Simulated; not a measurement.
Cl

Input

```
crystal:
  lattice:
    - [0.0, 3.2358498239, 3.2358498239]
    - [3.2358498239, 0.0, 3.2358498239]
    - [3.2358498239, 3.2358498239, 0.0]
  atoms:
    - { symbol: Cl, position: [0.0, 0.0, 0.0] }
    - { symbol: Cl, position: [0.25, 0.25, 0.25] }
kpoints:
  mp_grid: { grid: [14, 14, 14] }
  band_path:
    path:
      - [0.0, 0.0, 0.0]
      - [0.5, 0.0, 0.5]
      - [0.625, 0.25, 0.625]
      - [0.375, 0.375, 0.75]
      - [0.0, 0.0, 0.0]
      - [0.5, 0.5, 0.5]
      - [0.5, 0.25, 0.75]
      - [0.5, 0.0, 0.5]
    npoints: 14
scf:
  occupations: { method: fermi_dirac, width: 0.08 }
hamiltonian:
  xc: pbe
  pseudopotentials: { kind: paw }
output:
  forces: true
  stress: true
  eigenvalues: true
  efg: { contact_densities: true }
  populations: true
  bader: true
  dos: { projected: true, de: 0.2, e_range: [-14, 8] }
  write_density: true
  write_potential: true
  elf: true
  volumetric_format: npy
```

Command:

```sh
dft run input.yaml --threads 1 --pin off --max-ram 2048MiB --backend cpu --events-out ev --progress --plain --runs-dir out
```

Below, planes, directions and counts refer to the conventional cell (a = 6.47 Å, b = 6.47 Å, c = 6.47 Å, α = 90.00°, β = 90.00°, γ = 90.00°).

Space group Fd-3m.

Method: DFT, PBE, PAW with the program's default frozen-core files, scalar-relativistic.

The density is the valence pseudo-density of a PAW calculation; it isn't the true density close to the nuclei.

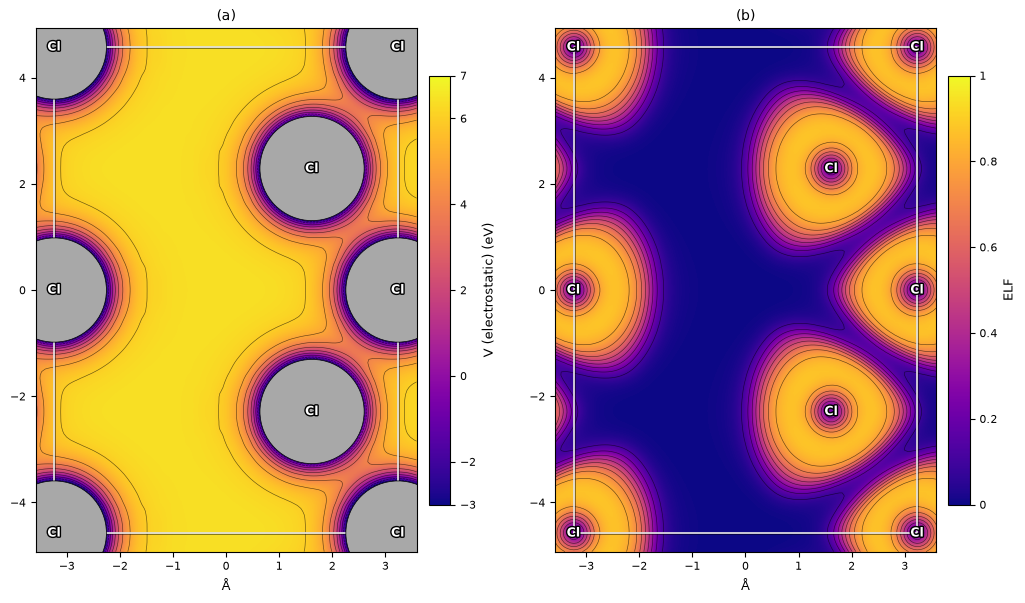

Figure 1. (a) electrostatic potential energy of an electron; (b) ELF on the (101) plane of the conventional cell. Grey discs cover the atomic cores in the potential map.

Interpret the plot.

Answer.
- The plane passes through Cl nuclei.
- Cl–Cl (2.80 Å): the ELF is about 0.15 at the midpoint; no localised pair shows between them.
- Outside the cores the potential energy rises away from the atoms and is highest about 2.7 Å from the nearest atoms; its zero is arbitrary.

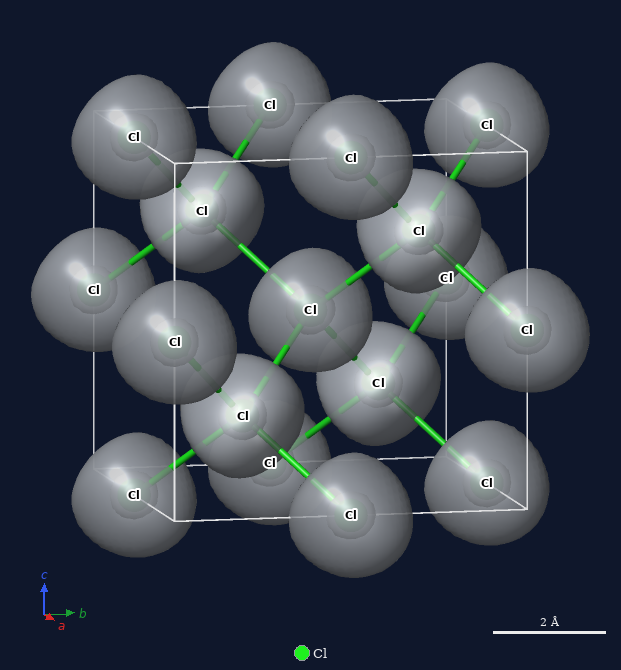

Figure 2. Isosurface of the electron localisation function at 0.75 (grey), seen slightly off an axis. Only the valence region is drawn (cores and ρ < 0.01 e/Å³ removed). Sticks mark near contacts.

Identify the bonds, lone pairs and shells in this picture.

Answer. At this value the surface marks out eight regions wrapped around Cl (the valence shell of each), counted in one cell of 8 atoms. Regions shared between cells count once.

Does the calculation give a band gap?

Answer. It has no gap at the Fermi level at this level of theory.

The run behind this (2 atoms in its input) took 26 s of wall time on one thread of Intel Xeon Platinum 8259CL (Skylake/Cascade Lake). The host was shared, so the time is rough. The program was a development build.
